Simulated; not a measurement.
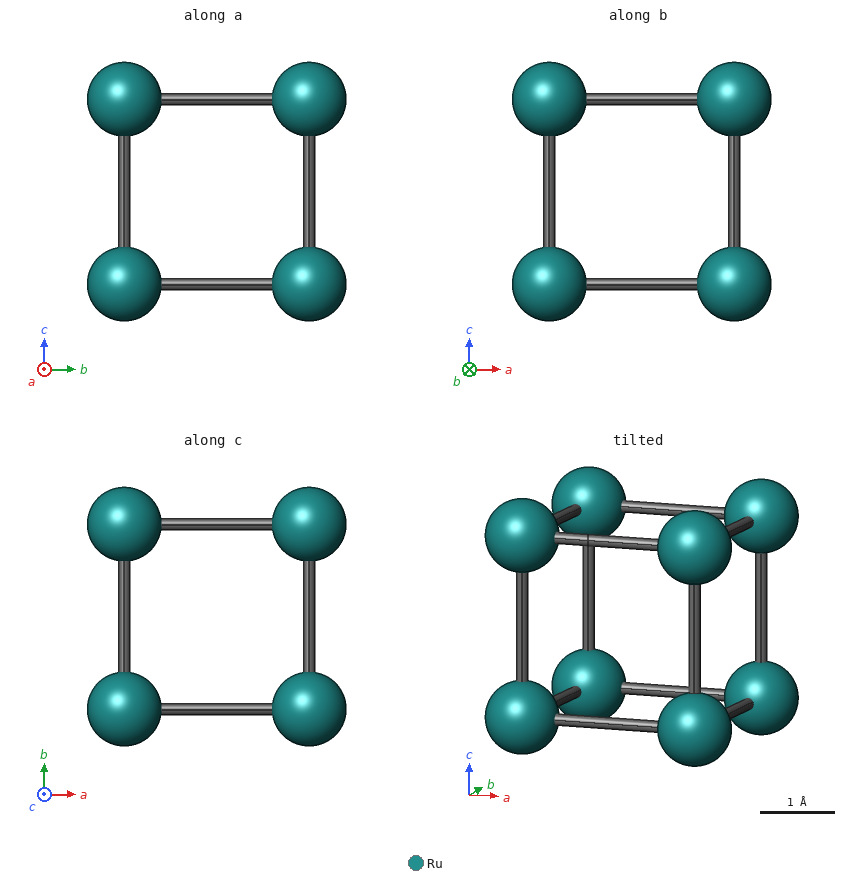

Crystal structure, ball-and-stick style, seen along the a axis, along the b axis, along the c axis and slightly off an axis. The outline marks the conventional unit cell.

Lattice parameters: a = 2.511 Å, b = 2.511 Å, c = 2.511 Å, α = 90.00°, β = 90.00°, γ = 90.00°.

Record the structure as a table of Wyckoff sites.

Space group Pm-3m (No. 221).
```
atom  site       x       y       z
  Ru    1a  0.0000  0.0000  0.0000
```

The cell started as a structure type filled with this element by a generator (whether the element takes this form wasn't checked). Earlier steps of the study may have refined or changed the cell and positions. It went into a calculation with the program.

A run of the calculation behind this took 4 s of wall time on 2 threads of Arm Neoverse V2, with a peak memory of 0.32 GiB. The host was shared, and the program was a development build.
